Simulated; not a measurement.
# armchair SiC nanoribbon (N = 9, H edges): bands under strain

Wanted: the relaxed geometry and the bands of the armchair SiC nanoribbon (N = 9, H edges).

Program: an electronic-structure code. Level of theory: DFT PBE, plane waves, PAW; relaxation of a wire's period, in the first sound run; inputs show where later runs differ. Results are calculated unless marked as measured.

**1. The starting structure**

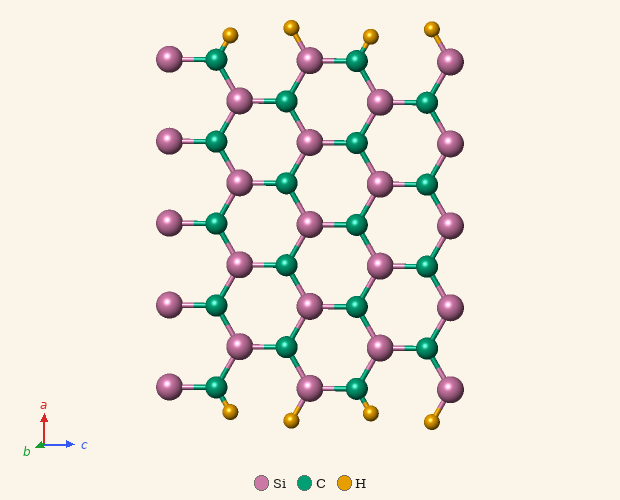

Start, viewed from the side, with the c axis across the page; silicon pink, carbon teal, hydrogen orange. 1×1×2 cells are drawn. Some periodic images of atoms are drawn too.

The cell holds 22 atoms: 9 Si, 9 C and 4 H. Its edges and angles: a = 21.861 Å, b = 7.000 Å, c = 5.370 Å, α = 90.0°, β = 90.0°, γ = 90.0°. Vacuum lies along a and b. The structure's axis is c.

**2. Relaxing the period**

Band widths follow the bond lengths, so the wire is relaxed first. The atoms and the third cell vector are free; the box across stays fixed as vacuum. A Fermi-Dirac smearing is set since the result may be a metal. The pressure printed is a third of the stress's trace over the whole box, vacuum included; only the stress along the axis is relaxed.

input.yaml reads:

```yaml
crystal:
  lattice:
    - [21.861, 0.0, 0.0]
    - [0.0, 7.0, 0.0]
    - [0.0, 0.0, 5.37]
  atoms:
    - { symbol: Si, position: [0.216355888, 0.5, 0.0] }
    - { symbol: Si, position: [0.358177898, 0.5, 0.0] }
    - { symbol: Si, position: [0.499999907, 0.5, 0.0] }
    - { symbol: Si, position: [0.641821916, 0.5, 0.0] }
    - { symbol: Si, position: [0.783643926, 0.5, 0.0] }
    - { symbol: C, position: [0.216355888, 0.5, 0.333333333] }
    - { symbol: C, position: [0.358177898, 0.5, 0.333333333] }
    - { symbol: C, position: [0.499999907, 0.5, 0.333333333] }
    - { symbol: C, position: [0.641821916, 0.5, 0.333333333] }
    - { symbol: C, position: [0.783643926, 0.5, 0.333333333] }
    - { symbol: H, position: [0.173967746, 0.5, 0.432960894] }
    - { symbol: H, position: [0.826032068, 0.5, 0.432960894] }
    - { symbol: Si, position: [0.287266893, 0.5, 0.5] }
    - { symbol: Si, position: [0.429088902, 0.5, 0.5] }
    - { symbol: Si, position: [0.570910912, 0.5, 0.5] }
    - { symbol: Si, position: [0.712732921, 0.5, 0.5] }
    - { symbol: C, position: [0.287266893, 0.5, 0.833333333] }
    - { symbol: C, position: [0.429088902, 0.5, 0.833333333] }
    - { symbol: C, position: [0.570910912, 0.5, 0.833333333] }
    - { symbol: C, position: [0.712732921, 0.5, 0.833333333] }
    - { symbol: H, position: [0.160102466, 0.5, 0.867783985] }
    - { symbol: H, position: [0.839897348, 0.5, 0.867783985] }
kpoints:
  mp_grid: { grid: [1, 1, 15] }
scf:
  occupations: { method: fermi_dirac, width: 0.05 }
hamiltonian:
  xc: pbe
relax:
  cell: { fix: [a, b, alpha, beta, gamma] }
  max_steps: 45
  f_tol: 0.03
```

Command:

```console
$ dft run input.yaml --threads 4 --pin off --max-ram 16384MiB --backend cpu --events-out ev --progress --plain --runs-dir out
```

Numbers of over 12 decimals in the logs are rounded to 6 here.

Log:

```text
Engine: dft, x86_64-unknown-linux-gnu
Pseudopotentials: kind: paw
Pseudopotential: Si, paw, valence charge 4, recommended cutoff 420 eV (normal), Si.paw
Pseudopotential: C, paw, valence charge 4, recommended cutoff 420 eV (normal), C.paw
Pseudopotential: H, paw, valence charge 1, recommended cutoff 420 eV (normal), H.paw
Functional definition: PBE
  parameter kappa = 0.804
  parameter beta = 0.066725
  exchange = pbe_x(kappa = kappa, mu = beta*pi^2/3)
  correlation = pbe_c(beta = beta)
Crystal: 22 atoms, lattice volume = 821.755 Å³
Basis set: ecut = 420 eV, 16063 PW (Γ), exchange–correlation on 300×96×72 points (8 copies of the dense FFT grid, shifted against one another)
Bands: 60, of which v1, the nominal top of the filled ones, is band 38 counted from 1 (37 counted from 0)
Symmetry: 4 space group operations
Space group: Pmm2 (ITA 25), of the structure as read, at distance tolerance 9.4e-5 Å
k-points: 8 of 15 (time reversal used)
Non-local potential: Si, projectors of the file, l = 0: 2, l = 1: 2, l = 2: 2
Non-local potential: C, projectors of the file, l = 0: 2, l = 1: 2, l = 2: 1
Non-local potential: H, projectors of the file, l = 0: 2, l = 1: 1
PAW form: soft (Blöchl's): semilocal exchange-correlation on the pseudo side does not see the compensation charge
PAW one-centre angular grid: Si, 110 points (default); XC on 64 Gauss nodes
PAW one-centre angular grid: C, 110 points (default); XC on 64 Gauss nodes
PAW one-centre angular grid: H, 110 points (default); XC on 64 Gauss nodes
Initial density: superposition of atomic densities (neutral atoms: chi_scale 0, normalization atom), corrected by the library's trained network
Initial wavefunctions: pseudopotential atomic-orbital guess
Functional: x = pbe(κ = 0.804, μ = 0.219515), c = pbe(β = 0.066725)
SCF iter   1: F=—  HF=-8037.528553 eV  |F-HF|=—  |Δ(HF+E_count)|=         —  Δρ=1.89e-3  dr2=4.98e-2  ethr=1.77e-3  ⟨swp⟩=10.2  Hψ=3051  notcnv=0  defer=30
preconditioner: auto → Resta (q_TF=auto, 1.835 Å⁻¹)  ε∞=2.3  [insulator: Δε(μ)=2.307 eV  Ē_g=10.081 eV  σ=0.050 eV  W_gap=1.00  n_scr=86 (ndim 8)  ℏωp=11.3 eV  f_vac=0.534  D(μ)=0.00/eV (n_scr^D=0)  ε∞_Penn≈2.3  vacuum switching on, ρ_ref=7.4e-3 e/Å³]
SCF iter   2: F=—  HF=-8037.537910 eV  |F-HF|=—  |Δ(HF+E_count)|=   9.36e-3  Δρ=1.00e-3  dr2=1.16e-2  ethr=6.56e-5  ⟨swp⟩=3.0  Hψ=899  notcnv=0  defer=108
SCF iter   3: F=—  HF=-8037.544292 eV  |F-HF|=—  |Δ(HF+E_count)|=   6.38e-3  Δρ=4.17e-4  dr2=3.81e-3  ethr=1.52e-5  ⟨swp⟩=2.4  Hψ=655  notcnv=0  defer=108
SCF iter   4: F=—  HF=-8037.544422 eV  |F-HF|=—  |Δ(HF+E_count)|=   1.30e-4  Δρ=1.24e-4  dr2=2.19e-4  ethr=5.01e-6  ⟨swp⟩=2.1  Hψ=622  notcnv=0  defer=108
SCF iter   5: F=—  HF=-8037.544430 eV  |F-HF|=—  |Δ(HF+E_count)|=   7.40e-6  Δρ=5.46e-5  dr2=3.18e-5  ethr=2.88e-7  ⟨swp⟩=2.0  Hψ=641  notcnv=0  defer=108
SCF iter   6: F=—  HF=-8037.545306 eV  |F-HF|=—  |Δ(HF+E_count)|=   8.76e-4  Δρ=2.24e-5  dr2=7.32e-6  ethr=4.19e-8  ⟨swp⟩=2.1  Hψ=733  notcnv=0  defer=116
SCF iter   7: F=—  HF=-8037.545307 eV  |F-HF|=—  |Δ(HF+E_count)|=   1.79e-6  Δρ=6.11e-6  dr2=5.22e-7  ethr=9.63e-9  ⟨swp⟩=2.0  Hψ=607  notcnv=0  defer=116
SCF iter   8: F=-8037.545308 eV  HF=-8037.545308 eV  |F-HF|=1.36e-8  |Δ(HF+E_count)|=   1.70e-7  Δρ=2.33e-6  dr2=4.09e-8  ethr=1.32e-10  ⟨swp⟩=5.0  Hψ=1620  notcnv=0
SCF 1 converged in 8 iterations: F = -8037.545308 eV  dr2 = 4.09e-8
  greatest PAW one-centre occupation: 0.652 electrons in one spin orbital (limit 2), on the C atom at site 9 (counted from 0), in its partial waves of l = 0
relax step   1: F+E_penalty+E_count = -8037.54530756 eV  Δ(F+E_penalty+E_count) = +0.000e0 eV  max|allowed force component| = 1.891e0 eV/Å  Δτ_max = 0.0000 Å  P = +0.051 GPa  Ω = 821.755 Å³  fix = [a, b, alpha, beta, gamma]  reactions: a +0.167, b +0.353 GPa  (8 SCF iters, dr2 threshold 1.00e-7 eV, accepted)
Crystal: 22 atoms, lattice volume = 823.443 Å³
Basis set: ecut = 420 eV, 16087 PW (Γ), exchange–correlation on 300×96×72 points (8 copies of the dense FFT grid, shifted against one another)
Initial density: handed on by an earlier stage of this run
Initial wavefunctions: those handed on with the density
iter 1 solved again at ethr=3.66e-5 eV; its pass at ethr=3.10e-3 eV (dr2=2.78e-2 eV) is discarded
SCF iter   1: F=—  HF=-8037.721932 eV  |F-HF|=—  |Δ(HF+E_count)|=         —  Δρ=2.23e-3  dr2=2.83e-2  ethr=3.66e-5  ⟨swp⟩=4.9  Hψ=2183  notcnv=0
preconditioner: auto → Resta (q_TF=auto, 1.834 Å⁻¹)  ε∞=2.3  [insulator: Δε(μ)=2.347 eV  Ē_g=10.067 eV  σ=0.050 eV  W_gap=1.00  n_scr=86 (ndim 8)  ℏωp=11.3 eV  f_vac=0.539  D(μ)=0.00/eV (n_scr^D=0)  ε∞_Penn≈2.3  vacuum switching on, ρ_ref=7.3e-3 e/Å³]
SCF iter   2: F=—  HF=-8037.716397 eV  |F-HF|=—  |Δ(HF+E_count)|=   5.54e-3  Δρ=1.00e-3  dr2=5.50e-3  ethr=3.66e-5  ⟨swp⟩=2.9  Hψ=767  notcnv=0
SCF iter   3: F=—  HF=-8037.715831 eV  |F-HF|=—  |Δ(HF+E_count)|=   5.66e-4  Δρ=3.54e-4  dr2=1.11e-3  ethr=7.23e-6  ⟨swp⟩=2.0  Hψ=669  notcnv=0
SCF iter   4: F=—  HF=-8037.716550 eV  |F-HF|=—  |Δ(HF+E_count)|=   7.19e-4  Δρ=7.97e-5  dr2=6.51e-5  ethr=1.45e-6  ⟨swp⟩=2.0  Hψ=761  notcnv=0
SCF iter   5: F=—  HF=-8037.716554 eV  |F-HF|=—  |Δ(HF+E_count)|=   3.75e-6  Δρ=2.72e-5  dr2=1.25e-5  ethr=8.56e-8  ⟨swp⟩=2.0  Hψ=676  notcnv=0
SCF iter   6: F=-8037.716553 eV  HF=-8037.716553 eV  |F-HF|=6.98e-8  |Δ(HF+E_count)|=   4.69e-7  Δρ=1.05e-5  dr2=1.02e-6  ethr=2.89e-9  ⟨swp⟩=3.2  Hψ=1821  notcnv=0
SCF 2 converged in 6 iterations: F = -8037.716553 eV  dr2 = 1.02e-6
relax step   2: F+E_penalty+E_count = -8037.71655327 eV  Δ(F+E_penalty+E_count) = -1.712e-1 eV  max|allowed force component| = 7.779e-1 eV/Å  Δτ_max = 0.0509 Å  P = +0.028 GPa  Ω = 823.443 Å³  energy of the carried Pulay correction = -7.558e-4 eV  fix = [a, b, alpha, beta, gamma]  reactions: a +0.046, b +0.347 GPa  (6 SCF iters, dr2 threshold 2.20e-6 eV, accepted)
Crystal: 22 atoms, lattice volume = 823.403 Å³
iter 1 solved again at ethr=2.04e-5 eV; its pass at ethr=3.10e-3 eV (dr2=1.55e-2 eV) is discarded
SCF iter   1: F=—  HF=-8037.751646 eV  |F-HF|=—  |Δ(HF+E_count)|=         —  Δρ=1.48e-3  dr2=1.58e-2  ethr=2.04e-5  ⟨swp⟩=3.8  Hψ=1966  notcnv=0
preconditioner: auto → Resta (q_TF=auto, 1.834 Å⁻¹)  ε∞=2.3  [insulator: Δε(μ)=2.391 eV  Ē_g=10.088 eV  σ=0.050 eV  W_gap=1.00  n_scr=86 (ndim 8)  ℏωp=11.3 eV  f_vac=0.538  D(μ)=0.00/eV (n_scr^D=0)  ε∞_Penn≈2.3  vacuum switching on, ρ_ref=7.4e-3 e/Å³]
SCF iter   2: F=—  HF=-8037.748153 eV  |F-HF|=—  |Δ(HF+E_count)|=   3.49e-3  Δρ=5.82e-4  dr2=2.28e-3  ethr=2.04e-5  ⟨swp⟩=2.0  Hψ=721  notcnv=0
SCF iter   3: F=—  HF=-8037.747902 eV  |F-HF|=—  |Δ(HF+E_count)|=   2.50e-4  Δρ=2.79e-4  dr2=5.75e-4  ethr=3.00e-6  ⟨swp⟩=2.0  Hψ=671  notcnv=0
SCF iter   4: F=—  HF=-8037.748763 eV  |F-HF|=—  |Δ(HF+E_count)|=   8.60e-4  Δρ=7.97e-5  dr2=6.35e-5  ethr=7.56e-7  ⟨swp⟩=2.2  Hψ=715  notcnv=0
SCF iter   5: F=—  HF=-8037.748763 eV  |F-HF|=—  |Δ(HF+E_count)|=   8.51e-7  Δρ=2.16e-5  dr2=7.07e-6  ethr=8.35e-8  ⟨swp⟩=2.8  Hψ=794  notcnv=0
SCF iter   6: F=-8037.748763 eV  HF=-8037.748763 eV  |F-HF|=8.51e-8  |Δ(HF+E_count)|=   3.16e-7  Δρ=7.33e-6  dr2=4.06e-7  ethr=2.89e-9  ⟨swp⟩=5.0  Hψ=1550  notcnv=0
SCF 3 converged in 6 iterations: F = -8037.748763 eV  dr2 = 4.06e-7
  greatest PAW one-centre occupation: 0.654 electrons in one spin orbital (limit 2), on the C atom at site 5 (counted from 0), in its partial waves of l = 0
relax step   3: F+E_penalty+E_count = -8037.74876324 eV  Δ(F+E_penalty+E_count) = -3.221e-2 eV  max|allowed force component| = 6.232e-2 eV/Å  Δτ_max = 0.0260 Å  P = +0.143 GPa  Ω = 823.403 Å³  energy of the carried Pulay correction = -7.380e-4 eV  fix = [a, b, alpha, beta, gamma]  reactions: a +0.030, b +0.343 GPa  (6 SCF iters, dr2 threshold 2.20e-6 eV, accepted)
[...]
relax step   4: F+E_penalty+E_count = -8037.74903346 eV  Δ(F+E_penalty+E_count) = -2.702e-4 eV  max|allowed force component| = 2.787e-2 eV/Å  Δτ_max = 0.0083 Å  P = +0.105 GPa  Ω = 823.549 Å³  energy of the carried Pulay correction = -8.031e-4 eV  fix = [a, b, alpha, beta, gamma]  reactions: a -0.020, b +0.343 GPa  (5 SCF iters, dr2 threshold 2.43e-7 eV, accepted)
Initial wavefunctions: pseudopotential atomic-orbital guess (no wavefunctions were taken with the density)
iter 1 solved again at ethr=3.84e-7 eV; its pass at ethr=3.10e-3 eV (dr2=2.92e-4 eV) is discarded
SCF iter   1: F=—  HF=-8037.748714 eV  |F-HF|=—  |Δ(HF+E_count)|=         —  Δρ=1.44e-5  dr2=1.81e-7  ethr=3.84e-7  ⟨swp⟩=5.8  Hψ=4616  notcnv=0
eigensolver tolerance schedule: the retry pair's looser diagonalisation over-reported the residual by 1609.05 of it (diagonalisation noise at 0.25 of the residual, at the tolerance the schedule requests for it); recorded, not acted on — ethr = c·dr2/N_el stays at c = 1.0e-1
preconditioner: auto → Resta (q_TF=auto, 1.834 Å⁻¹)  ε∞=2.3  [insulator: Δε(μ)=2.377 eV  Ē_g=10.080 eV  σ=0.050 eV  W_gap=1.00  n_scr=86 (ndim 8)  ℏωp=11.3 eV  f_vac=0.538  D(μ)=0.00/eV (n_scr^D=0)  ε∞_Penn≈2.3  vacuum switching on, ρ_ref=7.4e-3 e/Å³]
SCF iter   2: F=—  HF=-8037.749787 eV  |F-HF|=—  |Δ(HF+E_count)|=   1.07e-3  Δρ=7.53e-6  dr2=5.50e-8  ethr=2.39e-10  ⟨swp⟩=3.0  Hψ=1066  notcnv=0
SCF iter   3: F=—  HF=-8037.749849 eV  |F-HF|=—  |Δ(HF+E_count)|=   6.17e-5  Δρ=3.04e-6  dr2=1.23e-8  ethr=7.24e-11  ⟨swp⟩=2.0  Hψ=767  notcnv=0
SCF iter   4: F=—  HF=-8037.749862 eV  |F-HF|=—  |Δ(HF+E_count)|=   1.30e-5  Δρ=4.79e-7  dr2=2.85e-9  ethr=1.61e-11  ⟨swp⟩=2.4  Hψ=791  notcnv=0
SCF iter   5: F=—  HF=-8037.749862 eV  |F-HF|=—  |Δ(HF+E_count)|=   2.70e-7  Δρ=1.47e-7  dr2=3.03e-10  ethr=3.75e-12  ⟨swp⟩=2.0  Hψ=767  notcnv=0
SCF iter   6: F=-8037.749862 eV  HF=-8037.749862 eV  |F-HF|=2.38e-8  |Δ(HF+E_count)|=   4.15e-9  Δρ=8.52e-8  dr2=4.06e-11  ethr=1.00e-12  ⟨swp⟩=4.8  Hψ=1424  notcnv=0
SCF 5 converged in 6 iterations: F = -8037.749862 eV  dr2 = 4.06e-11
relax step   5: F+E_penalty+E_count = -8037.74986228 eV  Δ(F+E_penalty+E_count) = -8.288e-4 eV  max|allowed force component| = 2.777e-2 eV/Å  Δτ_max = 0.0000 Å  P = +0.106 GPa  Ω = 823.549 Å³  fix = [a, b, alpha, beta, gamma]  reactions: a -0.021, b +0.344 GPa  stress off target by 5.44e-3 GPa on what of the cell is left free  SCF on the basis re-selected at this cell (its energy is not comparable with the rows above)  (6 SCF iters)
basis re-selected at this cell: Δ(F+E_penalty+E_count) = -8.288e-4 eV, ΔP = +0.000 GPa vs the last step (what re-selecting the basis moved, of the pressure what is left beyond the Pulay correction that the steps carried, after the strain that the cell walked since its last selection, with what the two solves' SCF thresholds leave and, on support functions, any second-order correction that the steps lacked; it is no m [...]
SCF converged after 6 iterations
Free energy (F): -8037.749862 eV
Harris-Foulkes:  -8037.749862 eV  (|F-HF|=2.38e-8)
Internal energy: -8037.749862 eV  (E = F + TS)
E sigma→0 (E₀):  -8037.749862 eV
Fermi energy:    -0.339881 eV
--- Per-component energies (eV) ---
  E_band       = -541.175977
  E_kinetic    = 1234.753170
  E_local      = -10416.197657  (includes V_loc(G=0)·N_el)
  E_nonlocal   = 481.646460
  E_hartree    = 4622.341262
  E_xc         = -964.633452
  E_vxc        = -1001.061369  (∫ρ·V_xc dr)
  E_paw        = -5510.663570  (= ΣΔE_a)
  E_vpaw       = -84.994480  (= ΣTr[D̂ρ^β])
  E_aug_tail   = -0.005027  (compensation charges beyond the density's cutoff)
  E_ewald      = 2515.008952
  E_smearing   = -0.000000  (= −TS)
  E_closure    = -0.000000  (closes the sum)
  Σ components = -8037.749862   (vs F -8037.749862, Δ=0.00e0)
--- Forces (eV/Å), atoms counted from 1 ---
  atom   1  Si     0.00063381     0.00000000     0.00186187
  atom   2  Si     0.00256508     0.00000000     0.00042320
  atom   3  Si     0.00000000     0.00000000     0.00041086
  atom   4  Si    -0.00256508     0.00000000     0.00042320
  atom   5  Si    -0.00063381     0.00000000     0.00186187
  atom   6  C     -0.00865526     0.00000000    -0.01524901
  atom   7  C     -0.00036297     0.00000000     0.00015015
  atom   8  C      0.00000000     0.00000000     0.00140498
  atom   9  C      0.00036297     0.00000000     0.00015015
  atom  10  C      0.00865526     0.00000000    -0.01524901
  atom  11  H     -0.00411224     0.00000000     0.00753438
  atom  12  H      0.00411224     0.00000000     0.00753438
  atom  13  Si    -0.00029825     0.00000000     0.00025233
  atom  14  Si    -0.00058055     0.00000000    -0.00307001
  atom  15  Si     0.00058055     0.00000000    -0.00307001
  atom  16  Si     0.00029825     0.00000000     0.00025233
  atom  17  C     -0.01619065     0.00000000    -0.00241431
  atom  18  C     -0.00109075     0.00000000     0.00099287
  atom  19  C      0.00109075     0.00000000     0.00099287
  atom  20  C      0.01619065     0.00000000    -0.00241431
  atom  21  H      0.02776940     0.00000000     0.00861560
  atom  22  H     -0.02776940     0.00000000     0.00861560
  max |Σ_I F_I| component: 1.00e-5 eV/Å
--- Stress (GPa, compression-positive) ---
       -0.021175       0.000000       0.000000
        0.000000       0.344087       0.000000
        0.000000       0.000000      -0.005436
  P = ⅓ Tr σ = 0.1058 GPa (1.058 kbar)
--- Relaxed structure (4 steps of the walk, 4 accepted, 1 SCFs on fresh bases) ---
  F+E_penalty+E_count = -8037.74986228 eV   max|allowed force component| = 2.777e-2 eV/Å   (the final SCF, on the basis selected at the relaxed cell)
  cell:  # Å, volume = 823.5486 Å³
    - [21.861, 0.0, 0.0]
    - [0.0, 7.0, 0.0]
    - [0.0, 0.0, 5.381721]
  atoms:
    - { symbol: Si, position: [0.219247, 0.5, 0.00756805] }
    - { symbol: Si, position: [0.358829, 0.5, 0.000492899] }
    - { symbol: Si, position: [0.499999907, 0.5, -0.000321926] }
    - { symbol: Si, position: [0.641171, 0.5, 0.000492899] }
    - { symbol: Si, position: [0.780753, 0.5, 0.00756805] }
    - { symbol: C, position: [0.217487, 0.5, 0.331542] }
    - { symbol: C, position: [0.358286, 0.5, 0.333037] }
    - { symbol: C, position: [0.499999907, 0.5, 0.332604] }
    - { symbol: C, position: [0.641714, 0.5, 0.333037] }
    - { symbol: C, position: [0.782512, 0.5, 0.331542] }
    - { symbol: H, position: [0.173553, 0.5, 0.427490] }
    - { symbol: H, position: [0.826447, 0.5, 0.427490] }
    - { symbol: Si, position: [0.287305, 0.5, 0.499861] }
    - { symbol: Si, position: [0.429197, 0.5, 0.499741] }
    - { symbol: Si, position: [0.570802, 0.5, 0.499741] }
    - { symbol: Si, position: [0.712695, 0.5, 0.499861] }
    - { symbol: C, position: [0.288116, 0.5, 0.832811] }
    - { symbol: C, position: [0.429370, 0.5, 0.832439] }
    - { symbol: C, position: [0.570629, 0.5, 0.832439] }
    - { symbol: C, position: [0.711884, 0.5, 0.832811] }
    - { symbol: H, position: [0.159974, 0.5, 0.869622] }
    - { symbol: H, position: [0.840025, 0.5, 0.869622] }
```

Run time: 41 s. Hardware: 4 threads of Intel Xeon Platinum 8375C at 2.90GHz (Ice Lake), shared host; peak memory 1.4 GiB; 2.5 min of CPU time.

Relaxation path:

```csv
step,energy less that of the first step (eV),largest force component (eV/Å),pressure (GPa),volume (Å³)
1,0.0000,1.8911,0.05,821.75
2,-0.1712,0.7779,0.03,823.44
3,-0.2035,0.0623,0.14,823.40
4,-0.2037,0.0279,0.11,823.55
5*,-0.2046,0.0278,0.11,823.55
```

Relaxation steps marked * repeat the geometry before them on a plane-wave basis chosen anew for their cell, so energy and pressure can jump there.

Forces are held to the 4 operations that the run works with; a distortion that breaks them can't arise in this run.

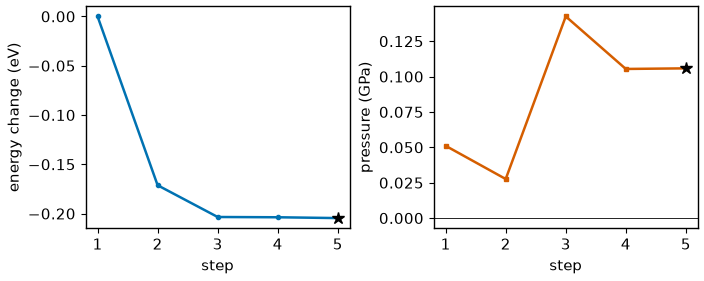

Energy and pressure along the relaxation. Stars mark steps on a basis chosen anew.

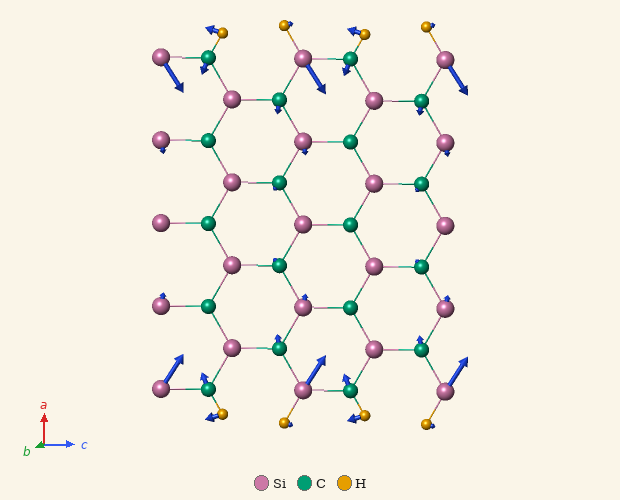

Displacements in the relaxation, exaggerated, measured against the changing cell; the longest in the cell stands for 0.08 Å. 1×1×2 cells are drawn. Some periodic images of atoms are drawn too.

```csv
cell as run,before,after,change
c (Å),5.370,5.382,+0.2 %
```

The atoms that moved most (Å, along periodic axes as changes of fractional coordinates times the final cell, across vacuum about the mean position):

```csv
atom,dx,dy,dz,length
Si5,-0.063,0.000,0.041,0.075
Si1,0.063,0.000,0.041,0.075
H11,-0.009,0.000,-0.029,0.031
H12,0.009,0.000,-0.029,0.031
C6,0.025,0.000,-0.010,0.027
C10,-0.025,0.000,-0.010,0.027
C20,-0.019,0.000,-0.003,0.019
C17,0.019,0.000,-0.003,0.019
```

The relaxed structure:

```cif
data_structure
_symmetry_space_group_name_H-M 'P 1'
_symmetry_Int_Tables_number 1
_cell_length_a 21.8610
_cell_length_b 7.0000
_cell_length_c 5.3817
_cell_angle_alpha 90.000
_cell_angle_beta 90.000
_cell_angle_gamma 90.000
_cell_volume 823.55
loop_
_atom_site_label
_atom_site_type_symbol
_atom_site_fract_x
_atom_site_fract_y
_atom_site_fract_z
_atom_site_occupancy
Si1 Si 0.21925 0.50000 0.00757 1
Si2 Si 0.35883 0.50000 0.00049 1
Si3 Si 0.50000 0.50000 0.99968 1
Si4 Si 0.64117 0.50000 0.00049 1
Si5 Si 0.78075 0.50000 0.00757 1
C6 C 0.21749 0.50000 0.33154 1
C7 C 0.35829 0.50000 0.33304 1
C8 C 0.50000 0.50000 0.33260 1
C9 C 0.64171 0.50000 0.33304 1
C10 C 0.78251 0.50000 0.33154 1
H11 H 0.17355 0.50000 0.42749 1
H12 H 0.82645 0.50000 0.42749 1
Si13 Si 0.28730 0.50000 0.49986 1
Si14 Si 0.42920 0.50000 0.49974 1
Si15 Si 0.57080 0.50000 0.49974 1
Si16 Si 0.71270 0.50000 0.49986 1
C17 C 0.28812 0.50000 0.83281 1
C18 C 0.42937 0.50000 0.83244 1
C19 C 0.57063 0.50000 0.83244 1
C20 C 0.71188 0.50000 0.83281 1
H21 H 0.15997 0.50000 0.86962 1
H22 H 0.84003 0.50000 0.86962 1
```

Numbers from this step:

| Property | Result |
| --- | --- |
| cell length along the wire | 5.382 Å |

The cell's length comes to 5.382 Å with spin left out.

(Continued in part 2 of 3.)

[Logs are printed without paths, hosts, clocks, repeated set-up lines and the standing remarks that a program may print on its own settings, such as how far it seeks lower states.]

[Hosts, paths, dates, database ids (printed as entryN), source tags and the programs' standing remarks are cut or masked in the printed files.]
